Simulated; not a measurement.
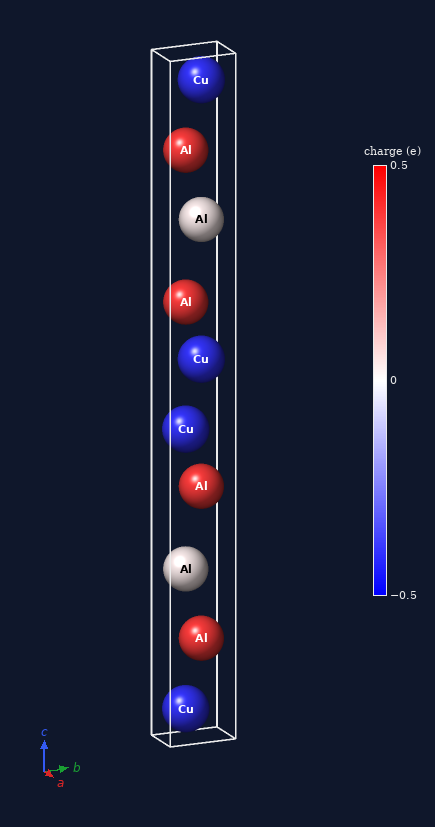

Figure: spheres-only view slightly off an axis. The simulation cell is drawn as a box. The atoms of this Al3Cu2 cell are coloured by their Bader charge.

The numbers come from DFT PBE, scalar-relativistic, plane waves, PAW, using plane-wave cutoff 420 eV, 18×18×2 k-mesh, Gaussian smearing of 0.1 eV, no spin polarisation.

Who donates electrons here and who accepts them?

Answer. Most positive: Al; most negative: Cu. Charges: about Al 0.0 to +0.4 e; Cu -0.4 e.

Provenance: a structure type filled with these elements by a generator (whether the compound takes this form wasn't checked). Earlier steps of the study may have refined or changed the cell and positions. It went into a calculation with the program.

Cost: the PBE single point behind this (10 atoms in its input) took 3.6 min of wall time on one thread of Arm Neoverse V2, with a peak memory of 1 GiB. The host was shared, and the program was a development build.
